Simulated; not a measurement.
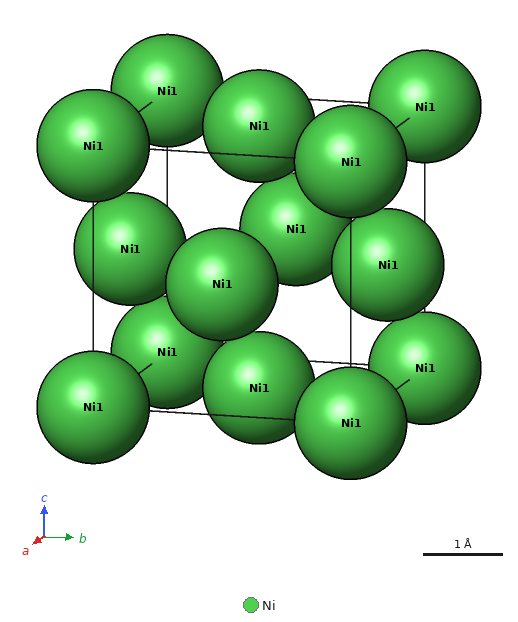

Figure 1. The structure (spheres-only view of the cell 4 times as large as that of the calculation, set on its symmetry axes, seen slightly off an axis; atoms are numbered from 1 in the order of the input).

**Ni: a changed input and its effect**

System: Ni (Fm-3m, 1 atom in the cell).
Method of run 1: DFT LDA, scalar-relativistic, plane waves, PAW, spin-polarised.

Text and figures count atoms from 1; the logs count them from 0 in places.

### Input, run 1
```yaml
crystal:
  lattice:
    - [0.0, 1.6992613169, 1.6992613169]
    - [1.6992613169, 0.0, 1.6992613169]
    - [1.6992613169, 1.6992613169, 0.0]
  atoms:
    - { symbol: Ni, position: [0.0, 0.0, 0.0], spin: 0.72 }
basis:
  ecutwfc: 600
  ecutrho_ratio: 5
kpoints:
  mp_grid: { grid: [20, 20, 20] }
hamiltonian:
  xc: lda
scf:
  occupations: { method: gaussian, width: 0.05 }
output:
  forces: true
  stress: true
  eigenvalues: true
  populations: true
magnetization:
  spin_polarized: true
```

Hardware: 4 threads of an x86-64 CPU, shared host.

### Output, shortened to warnings, some set-up lines, iterations and results (run 1)
```
Basis set: ecut = 600 eV, 331 PW (Γ)
Symmetry: 48 space group operations
k-points: 256 of 8000
Initial density: superposition of atomic densities (chi_scale 0.1, normalization cell)
[...]
SCF iter   1: F=—  HF=-5772.665364 eV  |F-HF|=—  |Δ(HF+E_count)|=         —  Δρ=1.27e-1 (↑4.32e-2 ↓1.27e-1)  dr2=1.58e0  dr2_m=1.62e-1  M=0.833 μB ∫|m|=0.878 μB  β_m=0.30  …
SCF iter   2: F=—  HF=-5772.233378 eV  |F-HF|=—  |Δ(HF+E_count)|=   4.32e-1  Δρ=5.50e-2 (↑5.50e-2 ↓4.73e-2)  dr2=4.88e-1  dr2_m=4.68e-3  M=0.673 μB ∫|m|=0.717 μB  β_m=0.25  …
SCF iter   3: F=—  HF=-5772.481805 eV  |F-HF|=—  |Δ(HF+E_count)|=   2.48e-1  Δρ=1.81e-2 (↑1.81e-2 ↓1.21e-2)  dr2=2.75e-2  dr2_m=4.37e-3  M=0.678 μB ∫|m|=0.726 μB  β_m=0.41  …
SCF iter   4: F=—  HF=-5773.079226 eV  |F-HF|=—  |Δ(HF+E_count)|=   5.97e-1  Δρ=1.58e-2 (↑1.58e-2 ↓1.57e-2)  dr2=5.24e-2  dr2_m=6.12e-4  M=0.658 μB ∫|m|=0.708 μB  β_m=0.41  …
SCF iter   5: F=—  HF=-5773.368373 eV  |F-HF|=—  |Δ(HF+E_count)|=   2.89e-1  Δρ=1.36e-2 (↑2.86e-3 ↓1.36e-2)  dr2=1.27e-2  dr2_m=4.31e-3  M=0.616 μB ∫|m|=0.674 μB  β_m=0.46  …
SCF iter   6: F=—  HF=-5773.376294 eV  |F-HF|=—  |Δ(HF+E_count)|=   7.92e-3  Δρ=7.21e-3 (↑2.23e-3 ↓7.21e-3)  dr2=1.75e-3  dr2_m=1.89e-3  M=0.611 μB ∫|m|=0.669 μB  β_m=0.73  …
SCF iter   7: F=—  HF=-5773.377353 eV  |F-HF|=—  |Δ(HF+E_count)|=   1.06e-3  Δρ=3.89e-3 (↑1.75e-3 ↓3.89e-3)  dr2=3.09e-4  dr2_m=7.00e-4  M=0.610 μB ∫|m|=0.668 μB  β_m=0.86  …
SCF iter   8: F=—  HF=-5773.377420 eV  |F-HF|=—  |Δ(HF+E_count)|=   6.71e-5  Δρ=1.15e-3 (↑6.65e-4 ↓1.15e-3)  dr2=1.90e-4  dr2_m=5.95e-6  M=0.609 μB ∫|m|=0.667 μB  β_m=0.93  …
SCF iter   9: F=—  HF=-5773.377495 eV  |F-HF|=—  |Δ(HF+E_count)|=   7.50e-5  Δρ=4.80e-4 (↑2.20e-4 ↓4.80e-4)  dr2=2.70e-5  dr2_m=1.66e-6  M=0.609 μB ∫|m|=0.667 μB  β_m=0.97  …
SCF iter  10: F=—  HF=-5773.377495 eV  |F-HF|=—  |Δ(HF+E_count)|=   1.88e-8  Δρ=7.71e-6 (↑7.71e-6 ↓6.13e-6)  dr2=9.76e-9  dr2_m=4.81e-10  M=0.609 μB ∫|m|=0.667 μB  β_m=0.98  …
SCF iter  11: F=-5773.377495 eV  HF=-5773.377495 eV  |F-HF|=3.14e-9  |Δ(HF+E_count)|=   2.50e-9  Δρ=5.91e-6 (↑2.23e-6 ↓5.91e-6)  dr2=4.17e-9  dr2_m=3.46e-10  M=0.609 μB …
SCF 1 converged in 11 iterations: F = -5773.377495 eV  dr2 = 4.17e-9
SCF converged after 11 iterations
Magnetization: 0.6088 μB (9.3044 up, 8.6956 down)
Absolute magnetization: 0.6678 μB (∫|ρ↑−ρ↓|, with the PAW one-centre terms)
Spin contamination: 0.0037 ħ² per cell (⟨S²⟩ above its minimum at these occupations)
Per-site moments (μB) at R_I (Å): [(0.6348793997581369, 0.9912863401550775)]
Free energy (F): -5773.377495 eV
Harris-Foulkes:  -5773.377495 eV  (|F-HF|=3.14e-9)
Internal energy: -5773.375643 eV  (E = F + TS)
E sigma→0 (E₀):  -5773.376569 eV
Entropy (-TS):   -0.001852 eV (-1.852 meV/atom)
Fermi energy:    20.198029 eV
--- Per-component energies (eV) ---
  E_band       = -248.058030
  E_kinetic    = 285.234544
  E_local      = -3266.781298  (includes V_loc(G=0)·N_el)
  E_nonlocal   = 637.118012
  E_hartree    = 1365.078615
  E_xc         = -85.748874
  E_vxc        = -111.026280  (∫ρ·V_xc dr)
  E_paw        = -1561.666055  (= ΣΔE_a)
  E_vpaw       = -522.765100  (= ΣTr[D̂ρ^β])
  E_aug_tail   = 0.000075  (compensation charges beyond the density's cutoff)
  E_ewald      = -3147.044784
  E_core_change = 0.434120  (= ΣΔE_core)
  E_smearing   = -0.001852  (= −TS)
  E_closure    = 0.000000  (closes the sum)
  Σ components = -5773.377495   (vs F -5773.377495, Δ=0.00e0)
--- Forces (eV/Å), atoms counted from 1 ---
  atom   1  Ni    -0.00000000     0.00000000     0.00000000
  max |Σ_I F_I| component: 1.03e-31 eV/Å
--- Stress (GPa, compression-positive) ---
        5.955798      -0.000000      -0.000000
       -0.000000       5.955798       0.000000
        0.000000      -0.000000       5.955798
  P = ⅓ Tr σ = 5.9558 GPa (59.558 kbar)
--- Löwdin populations: 1 site ---
  site symbol       q [e]    m [muB]
     0     Ni     17.7835     0.6308
  spilling = 0.012026 (of n_electrons = 18.000000)
```

The input of run 2 differs as follows (lines with − go, lines with + come):
```diff
-    - [0.0, 1.6992613169, 1.6992613169]
-    - [1.6992613169, 0.0, 1.6992613169]
-    - [1.6992613169, 1.6992613169, 0.0]
+    - [0.0, 1.76, 1.76]
+    - [1.76, 0.0, 1.76]
+    - [1.76, 1.76, 0.0]
-    - { symbol: Ni, position: [0.0, 0.0, 0.0], spin: 0.72 }
+    - { symbol: Ni, position: [0.0, 0.0, 0.0], spin: 0.8 }
```

How does run 2 compare with run 1?

With the same functional and potentials, run 2 lies 47.4 meV per atom higher. The pressure goes from 5.96 to −17.41 GPa. The volume per atom goes from 9.81 to 10.90 Å³. The number of SCF iterations is the same. The plane waves at Γ go from 331 to 339.

### Output, shortened to warnings, some set-up lines, iterations and results (run 2)
```
Basis set: ecut = 600 eV, 339 PW (Γ)
Symmetry: 48 space group operations
k-points: 256 of 8000
Initial density: superposition of atomic densities (chi_scale 0.1, normalization cell)
[...]
SCF iter   1: F=—  HF=-5772.705310 eV  |F-HF|=—  |Δ(HF+E_count)|=         —  Δρ=1.02e-1 (↑3.05e-2 ↓1.02e-1)  dr2=1.08e0  dr2_m=1.30e-1  M=0.878 μB ∫|m|=0.931 μB  β_m=0.30  …
SCF iter   2: F=—  HF=-5772.376314 eV  |F-HF|=—  |Δ(HF+E_count)|=   3.29e-1  Δρ=4.57e-2 (↑4.28e-2 ↓4.57e-2)  dr2=4.14e-1  dr2_m=4.67e-3  M=0.703 μB ∫|m|=0.755 μB  β_m=0.25  …
SCF iter   3: F=—  HF=-5772.584268 eV  |F-HF|=—  |Δ(HF+E_count)|=   2.08e-1  Δρ=1.50e-2 (↑1.29e-2 ↓1.50e-2)  dr2=2.85e-2  dr2_m=3.17e-3  M=0.705 μB ∫|m|=0.761 μB  β_m=0.40  …
SCF iter   4: F=—  HF=-5773.033207 eV  |F-HF|=—  |Δ(HF+E_count)|=   4.49e-1  Δρ=2.02e-2 (↑1.13e-2 ↓2.02e-2)  dr2=5.72e-2  dr2_m=3.60e-3  M=0.669 μB ∫|m|=0.728 μB  β_m=0.40  …
SCF iter   5: F=—  HF=-5773.305051 eV  |F-HF|=—  |Δ(HF+E_count)|=   2.72e-1  Δρ=1.14e-2 (↑3.50e-3 ↓1.14e-2)  dr2=1.46e-2  dr2_m=2.06e-3  M=0.644 μB ∫|m|=0.709 μB  β_m=0.54  …
SCF iter   6: F=—  HF=-5773.329523 eV  |F-HF|=—  |Δ(HF+E_count)|=   2.45e-2  Δρ=4.09e-3 (↑1.61e-3 ↓4.09e-3)  dr2=4.68e-4  dr2_m=7.88e-4  M=0.632 μB ∫|m|=0.700 μB  β_m=0.54  …
SCF iter   7: F=—  HF=-5773.329756 eV  |F-HF|=—  |Δ(HF+E_count)|=   2.34e-4  Δρ=3.15e-3 (↑1.37e-3 ↓3.15e-3)  dr2=2.45e-4  dr2_m=4.99e-4  M=0.632 μB ∫|m|=0.699 μB  β_m=0.69  …
SCF iter   8: F=—  HF=-5773.330049 eV  |F-HF|=—  |Δ(HF+E_count)|=   2.92e-4  Δρ=8.66e-5 (↑7.82e-5 ↓8.66e-5)  dr2=6.21e-7  dr2_m=2.50e-7  M=0.628 μB ∫|m|=0.695 μB  β_m=0.84  …
SCF iter   9: F=—  HF=-5773.330068 eV  |F-HF|=—  |Δ(HF+E_count)|=   1.90e-5  Δρ=4.39e-4 (↑1.36e-4 ↓4.39e-4)  dr2=2.11e-5  dr2_m=2.61e-6  M=0.628 μB ∫|m|=0.696 μB  β_m=0.84  …
SCF iter  10: F=—  HF=-5773.330076 eV  |F-HF|=—  |Δ(HF+E_count)|=   8.29e-6  Δρ=4.16e-6 (↑4.16e-6 ↓2.86e-6)  dr2=1.67e-9  dr2_m=6.36e-10  M=0.629 μB ∫|m|=0.696 μB  β_m=0.92  …
SCF iter  11: F=-5773.330076 eV  HF=-5773.330076 eV  |F-HF|=1.82e-12  |Δ(HF+E_count)|=   1.46e-9  Δρ=1.15e-6 (↑8.94e-7 ↓1.15e-6)  dr2=1.58e-11  dr2_m=9.80e-11  M=0.629 μB …
SCF 1 converged in 11 iterations: F = -5773.330076 eV  dr2 = 1.58e-11
SCF converged after 11 iterations
Magnetization: 0.6287 μB (9.3143 up, 8.6857 down)
Absolute magnetization: 0.6968 μB (∫|ρ↑−ρ↓|, with the PAW one-centre terms)
Spin contamination: 0.0047 ħ² per cell (⟨S²⟩ above its minimum at these occupations)
Per-site moments (μB) at R_I (Å): [(0.6581212920572806, 1.026719046282867)]
Free energy (F): -5773.330076 eV
Harris-Foulkes:  -5773.330076 eV  (|F-HF|=1.82e-12)
Internal energy: -5773.327762 eV  (E = F + TS)
E sigma→0 (E₀):  -5773.328919 eV
Entropy (-TS):   -0.002314 eV (-2.314 meV/atom)
Fermi energy:    17.668926 eV
--- Per-component energies (eV) ---
  E_band       = -289.114895
  E_kinetic    = 282.927277
  E_local      = -3442.032495  (includes V_loc(G=0)·N_el)
  E_nonlocal   = 637.787197
  E_hartree    = 1432.971903
  E_xc         = -84.556043
  E_vxc        = -109.458138  (∫ρ·V_xc dr)
  E_paw        = -1562.421475  (= ΣΔE_a)
  E_vpaw       = -524.282380  (= ΣTr[D̂ρ^β])
  E_aug_tail   = 0.000085  (compensation charges beyond the density's cutoff)
  E_ewald      = -3038.438331
  E_core_change = 0.434120  (= ΣΔE_core)
  E_smearing   = -0.002314  (= −TS)
  E_closure    = 0.000000  (closes the sum)
  Σ components = -5773.330076   (vs F -5773.330076, Δ=0.00e0)
--- Forces (eV/Å), atoms counted from 1 ---
  atom   1  Ni    -0.00000000    -0.00000000     0.00000000
  max |Σ_I F_I| component: 1.40e-31 eV/Å
--- Stress (GPa, compression-positive) ---
      -17.414111       0.000000       0.000000
        0.000000     -17.414111       0.000000
       -0.000000       0.000000     -17.414111
  P = ⅓ Tr σ = -17.4141 GPa (-174.141 kbar)
--- Löwdin populations: 1 site ---
  site symbol       q [e]    m [muB]
     0     Ni     17.7820     0.6535
  spilling = 0.012109 (of n_electrons = 18.000000)
```

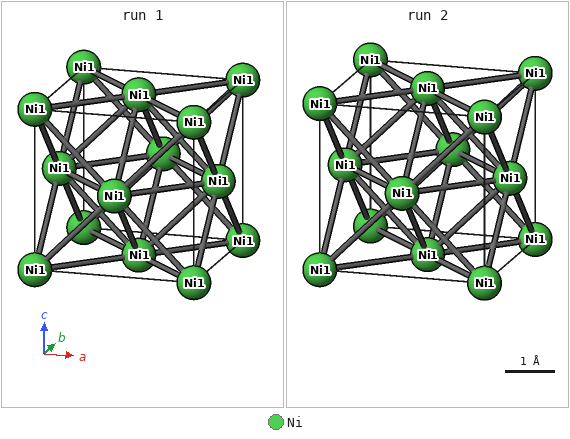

Figure 2. The two input geometries at one scale (ball-and-stick view of the cell 4 times as large as that of the calculation, set on its symmetry axes, seen slightly off an axis). The atoms keep their places relative to the cell (all moves are under 0.005 Å). The volume changes by +11.1 %, with a = b = c 3.399 → 3.520 Å (+3.6 %). Among the contacts that change: Ni1–Ni1 2.403 → 2.489 Å.

### The two runs side by side

```tsv
quantity	run 1	run 2
outcome	converged	converged
free energy per atom (eV)	−5773.3775	−5773.3301
energy per atom, smearing taken to zero (eV)	−5773.3766	−5773.3289
net moment of the cell (μB)	0.61	0.63
absolute moment of the cell (μB)	0.67	0.70
pressure (GPa)	5.96	−17.41
volume per atom (Å³)	9.81	10.90
largest force (eV/Å)	0.000	0.000
SCF iterations	11	11
irreducible k-points	256	256
plane waves at Γ	331	339
wall time (shared host)	3 s	3.9 s
```

For run 1: The cell is under a pressure of 6.0 GPa at this level, so it is not at its volume of zero pressure. For run 2: The cell is under a tension of 17.4 GPa at this level, so it is not at its volume of zero pressure.
